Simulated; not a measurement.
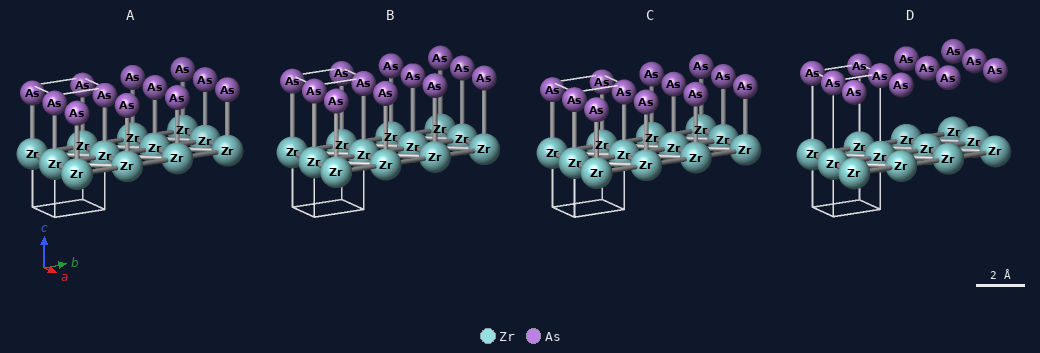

4 geometries from one relaxation of a crystal of ZrAs (a generated structure, set up in P6mm), in shuffled order. A ball-and-stick model of the cell of the calculation, repeated 2 × 3 × 1 with one cell outlined, seen slightly off an axis.

The run lets cell and atoms move.

Computed with Kohn-Sham DFT of a periodic cell, HSEsol, built-in PAW. Set-up: plane-wave cutoff 420 eV; k-point mesh 5 × 5 × 3; occupations fermi-dirac; smearing width 0.05 eV; no spin polarisation; cell and atoms relaxed; force threshold 0.01 eV/Å; at most 40 steps.

Put them in the order of the run, from the start to the converged end.

D, B, C, A. They are steps 0, 1, 2, 7, at +1.221 eV per cell of the calculation, +0.308 eV per cell of the calculation, +34.0 meV per cell of the calculation relative to the last. After 5 accepted moves (7 points after the start) the energy has fallen by 1.221 eV per cell of the calculation. Largest force component: 3.7 eV/Å at the start, 0.0019 eV/Å at the end. Pressure: 15.84 GPa at the start and 0.03 GPa at the end. The line search rejected the trial step at point 4 of the run, counted from 0. The SCF was repeated once at an unchanged geometry on a basis and grid sized afresh for the cell, which shifted the energy by 0.7 meV per cell of the calculation at most. The largest moves relative to the cell, 0.25 Å, are those of Zr and As atoms. Largest moves by element: Zr 0.25 Å, As 0.25 Å. The volume changes by +2.2 %, with a = b 2.949 → 3.144 Å (+6.6 %), c 5.810 → 5.219 Å (−10.2 %). Some distances before and after: As–Zr 3.471 → 2.610 Å, As–Zr 2.339 → 2.610 Å, Zr–Zr 2.949 → 3.144 Å. New near contacts form, among them: As–Zr (3.47 → 2.61 Å). The space group (tolerance 0.01 Å) goes from P6mm (No. 183) to P6/mmm (No. 191).

Limits of the set-up: the k-point mesh may be coarse for a cell with partly filled bands.

Cost: the HSEsol cell relaxation behind this (2 atoms in its input) took 1.7 min on one NVIDIA H100 GPU, with 2 threads of AMD EPYC 7R13 (Zen 3). The host was shared, so the time is rough. The program was a development build.
